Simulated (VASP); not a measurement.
The calculation's input:

```
SYSTEM = PtSe2
ALGO = Fast
EDIFF = 1E-6
ENCUT = 520
GGA = PE
ISIF = 2
ISMEAR = -1
LASPH = .True.
LCHARG = .True.
LELF = .True.
LREAL = .False.
LVHAR = .True.
LWAVE = .False.
NBANDS = 18
NELM = 100
PREC = Accurate
SIGMA = 0.02
```

Command:

```sh
cat potpaw_PBE.64/Pt/POTCAR potpaw_PBE.64/Se/POTCAR > POTCAR
mpirun -np 1 vasp_std > vasp.out
```

Below, planes, directions and counts refer to the conventional cell (a = 3.64 Å, b = 3.64 Å, c = 16.45 Å, α = 90.00°, β = 90.00°, γ = 120.00°).

Space group R3m; a generated structure, not necessarily the stable one; not relaxed (largest force 0.3 eV/Å); computed pressure about 4 GPa in this cell.

The calculation used Kohn-Sham DFT of a periodic cell, PBE, VASP PAW PBE potentials, recommended in VASP 6.6.1.

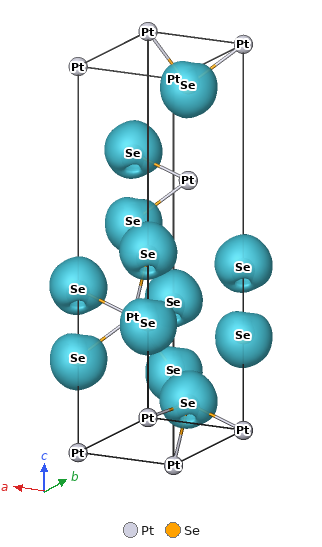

PtSe$_{2}$. Isosurface of the electron localisation function at 0.75 (cyan), seen at an oblique angle. Core shells and regions of very low density are left out. Sticks mark near contacts.

### Describe the localisation domains.

The ELF exceeds this value in six regions wrapped around Se (the valence shell of each), counted in one cell of 9 atoms. Regions shared between cells count once. Along the contacts the grid gives the following. Pt–Se (2.54 Å): the ELF is about 0.45 at the midpoint.

Timing: the PBE single point behind this (3 atoms in its input) took 70 s (wall time) on one MPI rank of AMD EPYC 9R45 (Zen 5). The host was shared, so the time is rough.
